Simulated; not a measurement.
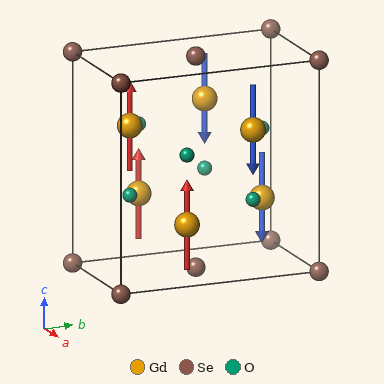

The image is a spheres-only drawing of a crystal, viewed slightly off an axis. One cell (the run's own, in a reduced setting) is outlined, and atoms on its boundary appear in each equivalent place. Arrows are the site magnetic moments above 0.25 μB (those induced on non-metal atoms are left out); longer means larger, and red and blue are up and down (without spin-orbit coupling the axis itself is arbitrary).

This is the state reached for Gd2SeO2. Level of theory and settings: DFT PBE, scalar-relativistic, plane waves, PAW, E_cut = 420 eV, k-points about 0.23 Å⁻¹ apart, Gaussian smearing of 0.05 eV, collinear spins.

Question: Classify the order and state the moments.

Answer: Antiferromagnetic (within this cell). Site moments: 2 Gd +6.8 μB and 2 Gd −6.8 μB. The net spin moment of the whole cell is 0.0 μB.

The initial geometry was a structure type known for this compound. It was relaxed at fixed volume with DFT PBE, scalar-relativistic, plane waves, PAW.

At this level of theory the cell isn't at rest (stretched, at -6 GPa), so its distances can differ from those at equilibrium, the more so the softer the solid, and its magnetic state may change on relaxation.

The PBE fixed-volume relaxation behind this (10 atoms in its input) took 3 min of wall time on 4 threads of Arm Neoverse V1, with a peak memory of 1.5 GiB. The command was `dft run input.yaml --threads 4 --pin off --max-ram 8192MiB --backend cpu --events-out ev --progress --plain --runs-dir out`. The host was shared, and the program was a development build.
